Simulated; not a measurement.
**Energy of C along an even scaling of the cell**

System: C (P6₃/mmc, 2 atoms in the cell).
Method: DFT, BLYP, plane waves (420 eV) with PAW, scalar-relativistic, no spin polarisation.

The 5 runs differ only in the geometry, by an even scaling of the cell at fixed fractional positions.

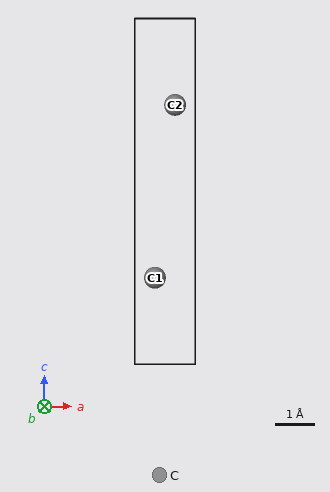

Figure 1. The structure of run 3 (ball-and-stick view of the cell of the calculation, along the b axis; atoms are numbered from 1 in the order of the input).

## Input of run 3
```yaml
crystal:
  lattice:
    - [1.8043413712, 0.0, 0.0]
    - [-0.9021706856, 1.5626054646, 0.0]
    - [0.0, 0.0, 8.9261100627]
  atoms:
    - { symbol: C, position: [0.3333333333, 0.6666666667, 0.25] }
    - { symbol: C, position: [0.6666666667, 0.3333333333, 0.75] }
hamiltonian:
  xc: blyp
  pseudopotentials:
    kind: paw
    paw:
      C: "pseudopotentials/C.paw"
basis:
  ecutwfc: 420
  fft_grid_basis: typed
kpoints:
  mp_grid: { grid: [22, 22, 4], shift: [0, 0, 0] }
magnetization:
  spin_polarized: false
scf:
  occupations: { method: fermi_dirac, width: 0.1 }
  lower_state_search: "off"
output:
  stress: true
```

Run 4 differs from it as follows:
```diff
-    - [1.8043413712, 0.0, 0.0]
-    - [-0.9021706856, 1.5626054646, 0.0]
-    - [0.0, 0.0, 8.9261100627]
+    - [1.828085428, 0.0, 0.0]
+    - [-0.914042714, 1.5831684209, 0.0]
+    - [0.0, 0.0, 9.0435723496]
```

## Results, with one run withheld

```csv
run,volume per atom (Å³),"free energy per atom, from the lowest run given (meV)",pressure (GPa)
1,11.073,18.21,5.85
2,12.080,0.00,0.49
3,12.583,0.35,−0.69
4,13.087,?,?
5,14.093,25.43,−4.36
```

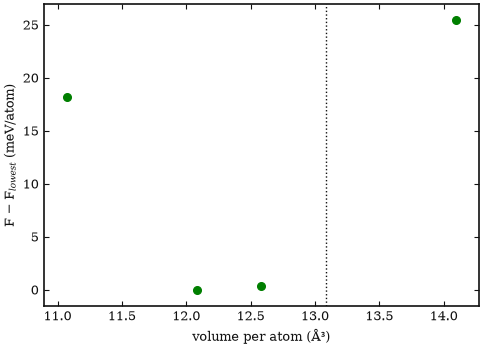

Figure 2. Free energy per atom of the runs given; the dotted line marks run 4.

What should run 4 give?

A quadratic polynomial in V^(−2/3) (the Birch–Murnaghan form), fitted to the 4 runs given, misses them by at most 0.09 meV per atom. With x = V^(−2/3) − 0.18687 Å⁻², it reads F = −0.42102 − 138.02 x + 99082 x² (meV per atom). At run 4 it gives 5.10 meV per atom, and the run itself gives 4.45. The slope of the fit gives a pressure −dF/dV of −2.18 GPa there, and the run prints −1.99 GPa. The two needn't agree exactly: the fit is approximate, and the printed stress carries an error of its own. The fit has its minimum at 12.310 Å³ per atom, where V d²F/dV² gives 40.3 GPa. Cell shape and fractional positions are held, so this is the stiffness under even scaling; the relaxed bulk modulus wasn't computed.

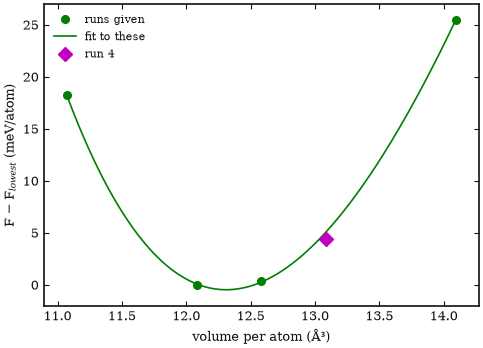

Figure 3. The fit and the withheld run.

## Output, shortened to warnings, some set-up lines, iterations and results (run 4)
```
Basis set: ecut = 420 eV, 445 PW (Γ), exchange–correlation on 30×30×128 points (8 copies of the dense FFT grid, shifted against one another)
Symmetry: 24 space group operations
k-points: 156 of 1936
Initial density: superposition of atomic densities (neutral atoms: chi_scale 0, normalization atom), corrected by the library's trained network
[...]
SCF iter   1: F=—  HF=-495.293170 eV  |F-HF|=—  |Δ(HF+E_count)|=         —  Δρ=1.08e-2  dr2=2.10e-2  ethr=1.77e-3  ⟨swp⟩=5.1  Hψ=8463  notcnv=0
SCF iter   2: F=—  HF=-495.285195 eV  |F-HF|=—  |Δ(HF+E_count)|=   7.97e-3  Δρ=1.73e-3  dr2=2.34e-4  ethr=2.62e-4  ⟨swp⟩=2.9  Hψ=3655  notcnv=0
SCF iter   3: F=—  HF=-495.285567 eV  |F-HF|=—  |Δ(HF+E_count)|=   3.72e-4  Δρ=2.62e-4  dr2=1.19e-5  ethr=2.92e-6  ⟨swp⟩=2.6  Hψ=2078  notcnv=0
SCF iter   4: F=—  HF=-495.285662 eV  |F-HF|=—  |Δ(HF+E_count)|=   9.43e-5  Δρ=8.39e-5  dr2=1.27e-6  ethr=1.48e-7  ⟨swp⟩=2.5  Hψ=1929  notcnv=0
SCF iter   5: F=-495.285662 eV  HF=-495.285662 eV  |F-HF|=1.78e-8  |Δ(HF+E_count)|=   5.74e-7  Δρ=1.41e-5  dr2=2.92e-8  ethr=1.59e-8  ⟨swp⟩=2.2  Hψ=1811  notcnv=0
SCF iter   6: F=-495.285662 eV  HF=-495.285662 eV  |F-HF|=2.26e-10  |Δ(HF+E_count)|=   2.57e-8  Δρ=1.52e-6  dr2=2.63e-10  ethr=3.65e-10  ⟨swp⟩=2.1  Hψ=4375  notcnv=0
SCF 1 converged in 6 iterations: F = -495.285662 eV  dr2 = 2.63e-10
SCF converged after 6 iterations
Free energy (F): -495.285662 eV
Harris-Foulkes:  -495.285662 eV  (|F-HF|=2.26e-10)
Internal energy: -495.253659 eV  (E = F + TS)
E sigma→0 (E₀):  -495.269661 eV
Entropy (-TS):   -0.032003 eV (-16.001 meV/atom)
Fermi energy:    3.705229 eV
--- Per-component energies (eV) ---
  E_band       = -31.829278
  E_kinetic    = 162.862495
  E_local      = -413.164388  (includes V_loc(G=0)·N_el)
  E_nonlocal   = 57.250985
  E_hartree    = 141.427044
  E_xc         = -90.418774
  E_vxc        = -111.304752  (∫ρ·V_xc dr)
  E_paw        = -199.147671  (= ΣΔE_a)
  E_vpaw       = -10.327466  (= ΣTr[D̂ρ^β])
  E_aug_tail   = 0.000006  (compensation charges beyond the density's cutoff)
  E_ewald      = -154.066665
  E_core_change = 0.003309  (= ΣΔE_core)
  E_smearing   = -0.032003  (= −TS)
  E_closure    = 0.000000  (closes the sum)
  Σ components = -495.285662   (vs F -495.285662, Δ=0.00e0)
--- Stress (GPa, compression-positive) ---
       -3.140099      -0.000000       0.000000
       -0.000000      -3.140099      -0.000000
        0.000000      -0.000000       0.307512
  P = ⅓ Tr σ = -1.9909 GPa (-19.909 kbar)
```

Cost: 5 timed runs behind this (BLYP equation of state; inputs of 2 atoms) took 0.82 to 0.93 s of wall time each (median 0.9 s), on 2 threads (processor not recorded). The program was a development build.
